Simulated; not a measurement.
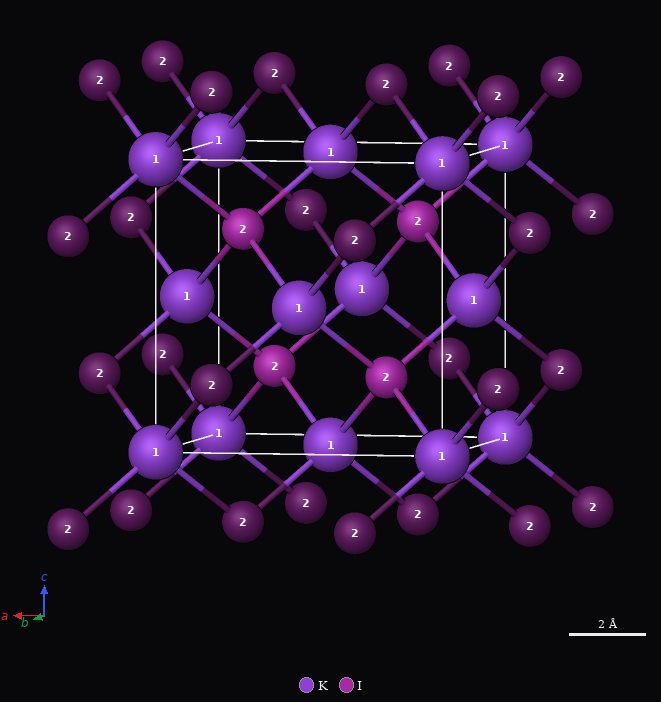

Fig. 1: The structure (ball-and-stick view of the cell 4 times as large as that of the calculation, set on its symmetry axes, seen at an oblique angle; neighbours outside the cell are drawn fainter; atoms are numbered from 1 in the order of the input). An atom can appear more than once, as a periodic image. Near neighbours in the periodic cell (some may lie outside the picture): K has 4 I at 3.37 Å; I has 4 K at 3.37 Å.

## Run report: KI, band-structure calculation

- system: KI (F-43m, 2 atoms in the cell)
- method: DFT, r2SCAN, plane waves, PAW, no spin polarisation

The structure was built on a prototype by a generator. The geometry comes from this level: r2SCAN (a point of a series of strains). It belongs to a series of runs on one base structure; here: hydrostatic strain -2.0%. Figures and captions count atoms from 1; the log counts them from 0 in places.

The input:
```yaml
crystal:
  lattice:
    - [0.0, 3.8865762157, 3.8865762157]
    - [3.8865762157, 0.0, 3.8865762157]
    - [3.8865762157, 3.8865762157, 0.0]
  atoms:
    - { symbol: K, position: [0.0, 0.0, 0.0] }
    - { symbol: I, position: [0.25, 0.25, 0.25] }
kpoints:
  mp_grid: { grid: [6, 6, 6] }
  band_path:
    path:
      - [0.0, 0.0, 0.0]
      - [-0.5, -0.5, 0.0]
      - [-0.375, -0.375, 0.25]
      - [-0.375, 0.0, 0.375]
      - [0.0, 0.0, 0.5]
      - [-0.5, -0.25, 0.25]
      - [0.0, 0.166667, -0.166667]
    npoints: 1
hamiltonian:
  xc: r2scan
scf:
  occupations: { method: fixed }
  n_extra_bands: 4
output:
  forces: true
  stress: true
  eigenvalues: true
  write_density: true
  write_potential: true
  elf: true
  volumetric_format: npy
```

Run on 4 threads of Intel Xeon @ 2.50GHz (Skylake/Cascade Lake), 32 GiB of memory available, shared host.

Run as:
```bash
dft run input.yaml --threads 4 --pin off --max-ram 4608MiB --backend cpu --events-out ev --progress --plain --runs-dir out
```

Output:
```
scf.n_extra_bands = 4 over 13 filled bands (N_el = 26.0): the run solves 17 bands
Engine: dft, x86_64-unknown-linux-gnu
Pseudopotentials: kind: paw
Pseudopotential: K, paw, valence charge 9, recommended cutoff 500 eV (meta_gga), K.paw
Pseudopotential: I, paw, valence charge 17, recommended cutoff 500 eV (meta_gga), I.paw
Functional definition: r2SCAN
  parameter k0 = 0.174
  parameter k1 = 0.065
  parameter a1 = 4.9479
  exchange = r2scan_x(k0 = k0, k1 = k1, a1 = a1)
  correlation = r2scan_c
Crystal: 2 atoms, lattice volume = 117.417 Å³
Basis set: ecut = 500 eV, 2975 PW (Γ), exchange–correlation on 180×180×180 points (64 copies of the dense FFT grid, shifted against one another)
Bands: 17, of which v1, the nominal top of the filled ones, is band 13 counted from 1 (12 counted from 0)
Symmetry: 24 space group operations
Space group: F-43m (ITA 216), of the structure as read, at distance tolerance 4.9e-5 Å
k-points: 16 of 216 (time reversal used)
Non-local potential: K, projectors of the file, l = 0: 3, l = 1: 2, l = 2: 2
Non-local potential: I, projectors of the file, l = 0: 2, l = 1: 2, l = 2: 2, l = 3: 2
PAW form: soft (Blöchl's): semilocal exchange-correlation on the pseudo side does not see the compensation charge
PAW frozen core: K, regenerated for the run's functional (the file was generated under x = pbe(κ = 0.804, μ = 0.2195149727645171), c = pbe(β = 0.06672455060314922))
PAW frozen core: I, regenerated for the run's functional (the file was generated under x = pbe(κ = 0.804, μ = 0.2195149727645171), c = pbe(β = 0.06672455060314922))
PAW one-centre angular grid: K, 302 points (default); XC on 160 Gauss nodes
PAW one-centre angular grid: I, 590 points (default); XC on 160 Gauss nodes
Initial density: superposition of atomic densities (neutral atoms: chi_scale 0, normalization atom), corrected by the library's trained network
Initial wavefunctions: pseudopotential atomic-orbital guess
Functional: x = r2scan, c = r2scan; τ floored in thin density (d = 2e-4 eV/Å³)
SCF iter   1: F=—  HF=-9073.622141 eV  |F-HF|=—  |Δ(HF+E_count)|=         —  Δρ=2.10e-3  dr2=3.10e-3  dr2_τ=8.34e-4  ethr=1.77e-3  ⟨swp⟩=5.4  Hψ=1351  notcnv=0  defer=27
preconditioner: auto → none  [insulator: Δε(μ)=4.693 eV  Ē_g=14.223 eV  n_scr=14 (ndim 8)  ℏωp=12.8 eV  f_vac=0.357  ε∞_Penn≈1.8]
SCF iter   2: F=—  HF=-9073.637294 eV  |F-HF|=—  |Δ(HF+E_count)|=   1.52e-2  Δρ=9.27e-4  dr2=5.22e-4  dr2_τ=3.22e-5  ethr=1.19e-5  ⟨swp⟩=4.1  Hψ=651  notcnv=0  defer=30
SCF iter   3: F=—  HF=-9073.637637 eV  |F-HF|=—  |Δ(HF+E_count)|=   3.43e-4  Δρ=1.89e-4  dr2=4.25e-5  dr2_τ=3.21e-6  ethr=2.01e-6  ⟨swp⟩=2.9  Hψ=543  notcnv=0  defer=30
SCF iter   4: F=—  HF=-9073.637674 eV  |F-HF|=—  |Δ(HF+E_count)|=   3.73e-5  Δρ=6.85e-5  dr2=4.10e-6  dr2_τ=2.15e-7  ethr=1.63e-7  ⟨swp⟩=2.0  Hψ=514  notcnv=0  defer=30
SCF iter   5: F=—  HF=-9073.637677 eV  |F-HF|=—  |Δ(HF+E_count)|=   2.79e-6  Δρ=2.92e-5  dr2=8.84e-7  dr2_τ=2.98e-8  ethr=1.58e-8  ⟨swp⟩=2.0  Hψ=320  notcnv=0  defer=30
SCF iter   6: F=-9073.637677 eV  HF=-9073.637677 eV  |F-HF|=2.97e-8  |Δ(HF+E_count)|=   3.82e-7  Δρ=7.84e-6  dr2=8.88e-8  dr2_τ=1.47e-9  ethr=3.85e-10  ⟨swp⟩=12.6  Hψ=2646  notcnv=0
SCF 1 converged in 6 iterations: F = -9073.637677 eV  dr2 = 8.88e-8
  greatest PAW one-centre occupation: 0.999 electrons in one spin orbital (limit 2), on the I atom at site 1 (counted from 0), in its partial waves of l = 2
```

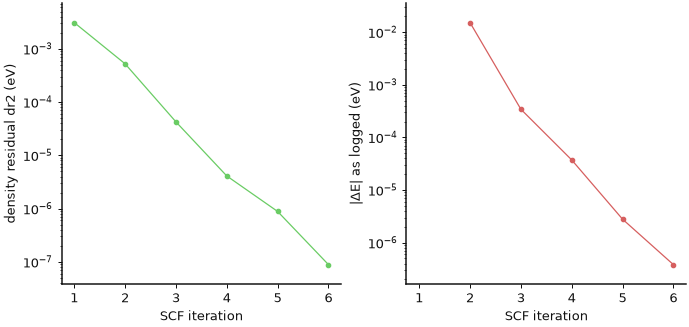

Fig. 2: Convergence of the self-consistent field: density residual dr2 and size of the energy change against the SCF iteration. The residual falls at every step.

```
NSCF: frozen V_eff on 7 k-points
SCF converged after 6 iterations
Free energy (F): -9073.637677 eV
Harris-Foulkes:  -9073.637677 eV  (|F-HF|=2.97e-8)
Internal energy: -9073.637677 eV  (E = F + TS)
E sigma→0 (E₀):  -9073.637677 eV
Fermi energy:    -0.312670 eV
--- Per-component energies (eV) ---
  E_band       = -593.413911
  E_kinetic    = 442.991295
  E_local      = -3318.319167  (includes V_loc(G=0)·N_el)
  E_nonlocal   = -77.272312
  E_hartree    = 1560.213318
  E_xc         = -254.963364
  E_vxc        = -326.525840  (∫ρ·V_xc dr)
  E_paw        = -5627.594940  (= ΣΔE_a)
  E_vpaw       = -454.491260  (= ΣTr[D̂ρ^β])
  E_aug_tail   = -0.000030  (compensation charges beyond the density's cutoff)
  E_vtau       = 19.757925  (kinetic-family band-sum trace: ∫τ·v_τ [+ j·A + Jᵃ·Aᵃ] dr)
  E_ewald      = -1798.569347
  E_core_change = -0.123132  (= ΣΔE_core)
  E_smearing   = -0.000000  (= −TS)
  E_closure    = 0.000000  (closes the sum)
  Σ components = -9073.637677   (vs F -9073.637677, Δ=0.00e0)
--- Forces (eV/Å), atoms counted from 1 ---
  atom   1  K      0.00000000    -0.00000000    -0.00000000
  atom   2  I     -0.00000000     0.00000000     0.00000000
  max |Σ_I F_I| component: 5.81e-17 eV/Å
--- Stress (GPa, compression-positive) ---
        0.548103       0.000000      -0.000000
        0.000000       0.548103       0.000000
       -0.000000       0.000000       0.548103
  P = ⅓ Tr σ = 0.5481 GPa (5.481 kbar)
--- Band table (eV; the first three rows and the last of 16) ---
  k-point 0: bands = ["-43.5095", "-43.5095", "-43.5095", "-43.5071", "-43.5071", "-29.7270", "-12.4564", "-12.4564", "-12.4564", "-10.6533", "-0.3188", "-0.3188", "-0.3188", "4.2427", "7.9547", "7.9547", "8.6613"]
  k-point 1: bands = ["-43.5095", "-43.5095", "-43.5095", "-43.5071", "-43.5071", "-29.7268", "-12.4797", "-12.4575", "-12.4575", "-10.6167", "-0.4656", "-0.3192", "-0.3192", "4.6688", "7.6908", "7.6908", "8.2771"]
  k-point 2: bands = ["-43.5095", "-43.5095", "-43.5095", "-43.5071", "-43.5071", "-29.7265", "-12.5238", "-12.4596", "-12.4596", "-10.5460", "-0.7094", "-0.3205", "-0.3205", "5.5411", "7.4101", "7.5042", "7.5042"]
  k-point 15: bands = ["-43.5095", "-43.5095", "-43.5095", "-43.5071", "-43.5071", "-29.7260", "-12.5609", "-12.4691", "-12.4667", "-10.4666", "-0.7292", "-0.4933", "-0.3800", "5.6237", "6.7249", "8.2717", "8.2916"]
```

File bands.tsv:
```
# k_distance	band_0	band_1	band_2	band_3	band_4	band_5	band_6	band_7	band_8	band_9	band_10	band_11	band_12	band_13	band_14	band_15	band_16
# fermi_ev = -0.312670
# lock_threshold_ev = 1e-6
# [0, 0, 0] at k_distance = 0.000000
# [-0.5, -0.5, 0] at k_distance = 0.808319
# [-0.375, -0.375, 0.25] at k_distance = 1.094103
# [-0.375, 0, 0.375] at k_distance = 1.589095
# [0, 0, 0.5] at k_distance = 2.084087
# [-0.5, -0.25, 0.25] at k_distance = 2.655655
# [0, 0.166667, -0.166667] at k_distance = 3.837817
# levels_relative_to = fermi_ev
# free_energy_ev = -9073.637677
# largest_residual_norms_ev = 7.227e-4 6.265e-4 7.023e-4 6.661e-4 8.148e-4 2.256e-3 1.171e-3 1.231e-3 1.431e-3 7.767e-4 1.718e-3 6.816e-4 1.584e-3 1.687e-3 1.215e-3 2.375e-3 3.000e-3
0.000000	-43.196792	-43.196792	-43.196792	-43.194447	-43.194447	-29.414354	-12.143730	-12.143730	-12.143730	-10.340633	-0.006132	-0.006132	-0.006132	4.555335	8.267337	8.267337	8.973922
0.808319	-43.196794	-43.196782	-43.196782	-43.194444	-43.194442	-29.413331	-12.250614	-12.153922	-12.153922	-10.153949	-0.523603	-0.058287	-0.058287	5.698793	6.897012	9.098932	9.197682
1.094103	-43.196794	-43.196785	-43.196784	-43.194447	-43.194444	-29.413357	-12.246491	-12.157489	-12.152040	-10.157798	-0.406744	-0.208122	-0.039007	6.015075	6.997963	8.396942	8.633908
1.589095	-43.196794	-43.196785	-43.196784	-43.194447	-43.194444	-29.413357	-12.246491	-12.157489	-12.152040	-10.157798	-0.406744	-0.208122	-0.039007	6.015075	6.997963	8.396942	8.633908
2.084087	-43.196793	-43.196789	-43.196789	-43.194450	-43.194450	-29.413596	-12.232067	-12.148041	-12.148041	-10.199103	-0.500479	-0.008723	-0.008723	6.409326	7.113294	7.790994	7.790994
2.655655	-43.196796	-43.196788	-43.196783	-43.194449	-43.194448	-29.413340	-12.247348	-12.157266	-12.154007	-10.153984	-0.325370	-0.276799	-0.070369	6.033739	7.093404	8.376874	8.486373
3.837817	-43.196791	-43.196790	-43.196788	-43.194448	-43.194446	-29.413907	-12.194453	-12.149212	-12.145696	-10.256443	-0.278147	-0.061662	-0.000000	5.558716	7.667588	7.734398	8.266940
```

File rho_z.tsv:
```
# z_ang	rho[e/angstrom^3]
# format = dft-planar-average/11
# lattice	0.000000000	3.886576216	3.886576216
# lattice	3.886576216	0.000000000	3.886576216
# lattice	3.886576216	3.886576216	0.000000000
# sites	2
# site	19	0.000000000	0.000000000	0.000000000
# site	53	1.943288108	1.943288108	1.943288108
0.000000	3.243830e-1
0.122143	3.340250e-1
0.244287	3.366379e-1
0.366430	3.318636e-1
0.488573	3.234219e-1
0.610717	3.241786e-1
0.732860	3.502416e-1
0.855003	4.072032e-1
0.977146	4.847715e-1
1.099290	5.632284e-1
1.221433	6.223019e-1
1.343576	6.469740e-1
1.465720	6.299723e-1
1.587863	5.721816e-1
1.710006	4.826806e-1
1.832150	3.778725e-1
1.954293	2.780262e-1
2.076436	2.004041e-1
2.198580	1.507214e-1
2.320723	1.211571e-1
2.442866	1.000018e-1
2.565009	8.169603e-2
2.687153	6.597586e-2
2.809296	5.291871e-2
2.931439	4.219356e-2
3.053583	3.360451e-2
3.175726	2.679849e-2
3.297869	2.149703e-2
3.420013	1.753154e-2
3.542156	1.469248e-2
3.664299	1.294993e-2
3.786443	1.237474e-2
3.908586	1.312396e-2
4.030729	1.564613e-2
4.152872	2.061775e-2
4.275016	2.909459e-2
4.397159	4.260850e-2
4.519302	6.274999e-2
4.641446	9.069364e-2
4.763589	1.263776e-1
4.885732	1.676616e-1
5.007876	2.105372e-1
5.130019	2.502353e-1
5.252162	2.830301e-1
5.374305	3.076149e-1
```

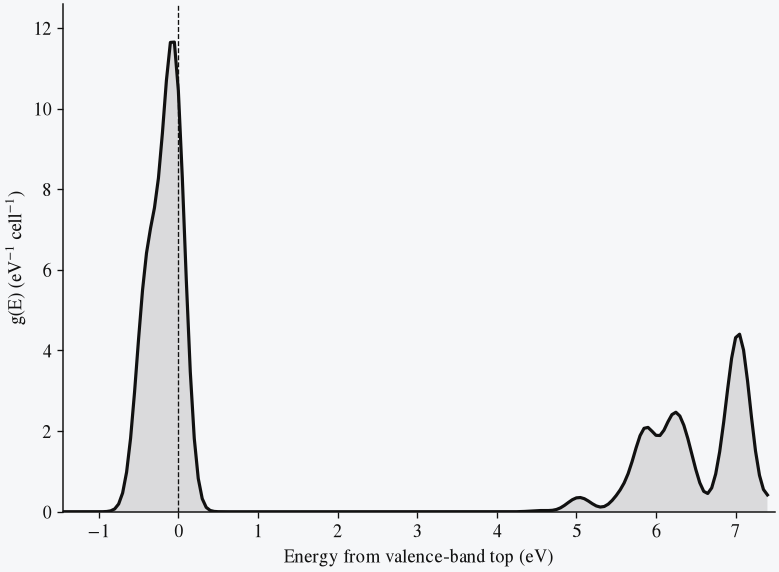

Fig. 3: Density of states (the curve is built from the levels of the k mesh with Gaussians 0.3 eV wide, which also blur the band edges), with energies from the valence-band top. There is a gap of 4.56 eV on the k-point mesh. Small ripples come from the finite k-point mesh.

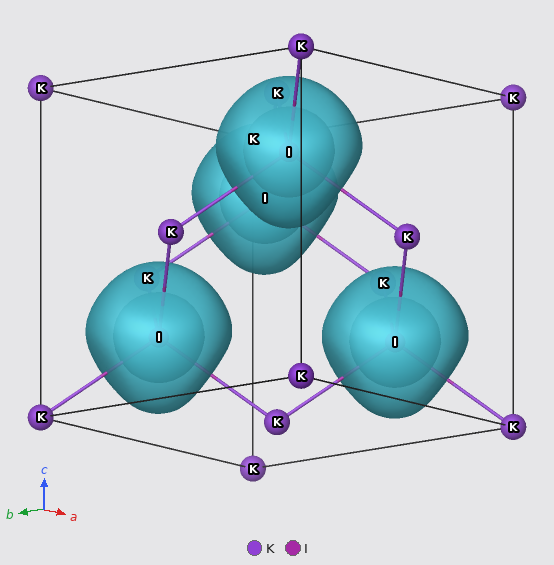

Fig. 4: Isosurface of the electron localisation function at 0.7 (cyan), seen at an oblique angle. Only the valence region is drawn (cores and ρ < 0.01 e/Å³ removed). Sticks mark near contacts. The outline is the cell set on symmetry axes. Profiles from the grid: K–I (3.37 Å): the ELF peaks at about 0.80 in the valence shell of I, 1.3 Å from its nucleus, and drops to about 0.05 between the two atoms (ionic bonding with no shared pair). The fields are those of the smooth PAW valence density.

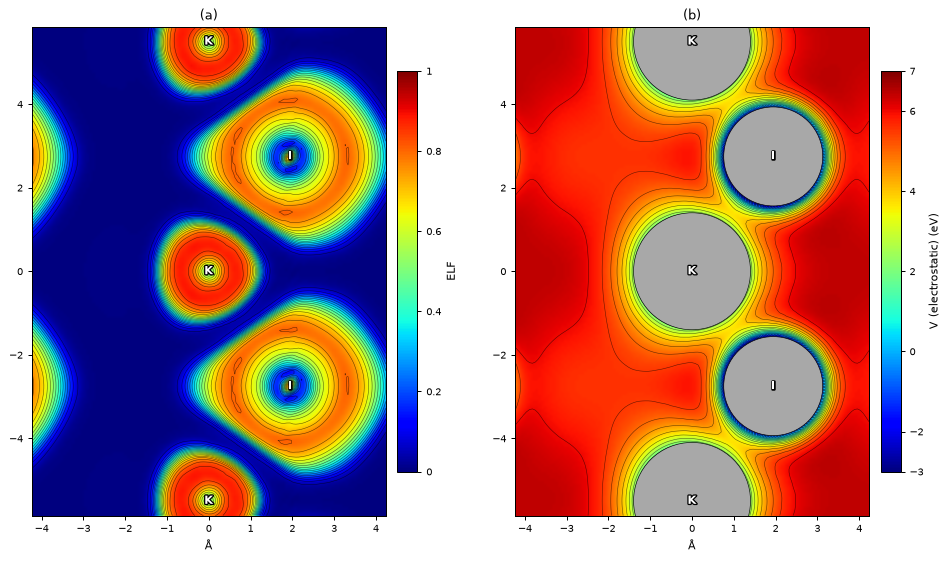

Fig. 5: (a) ELF; (b) electrostatic potential energy of an electron on the (110) plane of the conventional cell. Grey discs, where drawn, cover atomic cores. The strong features right at K lie inside the PAW spheres (semicore, d or f shells) and say nothing about bonding. Outside the cores the potential energy rises away from the atoms and is highest about 2.3 Å from the nearest atoms; outside the discs it spans about 9 eV, and its zero is arbitrary.

Summary:

- outcome: converged
- space group (tolerance 0.01 Å): F-43m (216)
- electrons treated: 26
- free energy: −9073.6377 eV
- Fermi energy: −0.313 eV
- gap on the k-point mesh: 4.56 eV
- pressure: 0.55 GPa
- largest force (length of the vector): under 0.001 eV/Å
- wall time: 3.5 s (CPU time 12 s)
- peak memory: 0.76 GiB

Notes:

Spin-orbit coupling is left out, which matters for I.
